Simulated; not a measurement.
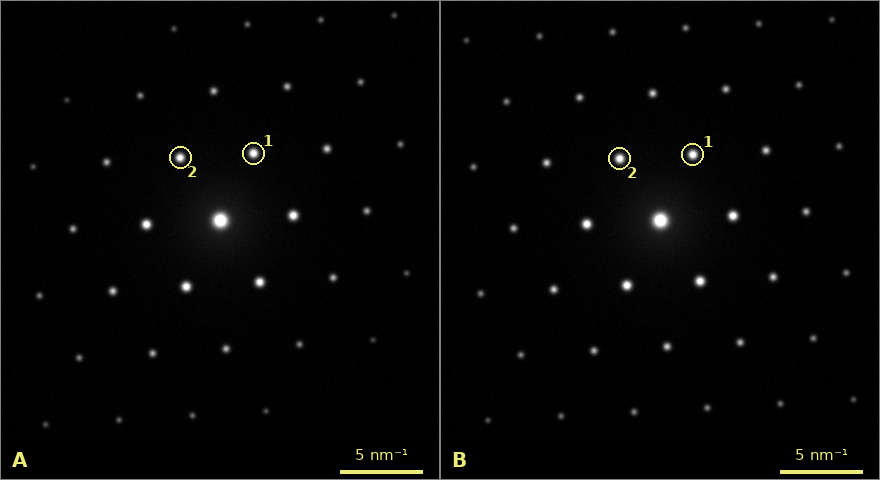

Kinematic electron diffraction patterns (300 kV, B = 0.5 Å², same scale) along [111] of the run's own cell, for the start and the end of one relaxation of KCl with DFT, PAW plane waves, r2scan. k mesh 5×5×5. The start is a generated model structure, and the relaxation ends in the nearest stationary point of its symmetry, not necessarily the ground state. Spot 1 is 0 -1 1 and spot 2 is 1 -1 0 in both.

Start structure:

```
CELL_PARAMETERS angstrom
-0.00559 3.13487 3.17355
3.12844 0.02774 3.14022
3.12114 3.09424 0.03503
ATOMIC_POSITIONS crystal
K 0.93385 0.04227 0.00876
Cl 0.50469 0.46618 0.48592
```

Which pattern belongs to the start structure, and which to the relaxed one?

A is the start: its cell gives d(1) = 2.182 Å, d(2) = 2.206 Å and an angle of 59.4°. B is the relaxed structure, with d(1) = 2.225 Å (+2.0 %), d(2) = 2.225 Å (+0.9 %) and 60.0°.

Name reflections whose intensity changes strongly on relaxation.

2 -2 0 goes from 5.8 to 15 % of the strongest spot; 2 -1 -1 goes from 14 to 25 % of the strongest spot.

What did the relaxation do to the structure and the energy?

The volume changed by +2.4 % to 31.17 Å³ an atom; with the mean shift removed, the atoms moved by up to 0.17 Å relative to the cell; the space group went from P1 (No. 1) to Fm-3m (No. 225); the free energy fell by 54 meV an atom. Relaxed cell: a = 4.450 Å, b = 4.451 Å, c = 4.450 Å, α = 60.01°, β = 60.01°, γ = 60.01°.

The run behind this (2 atoms in its input) took 38 s (wall time) on 2 threads (processor not recorded). The command was `dft run input.yaml --threads 2 --pin off --max-ram 2560MiB --backend cpu --events-out ev --progress --plain --runs-dir out`. The program was a development build.
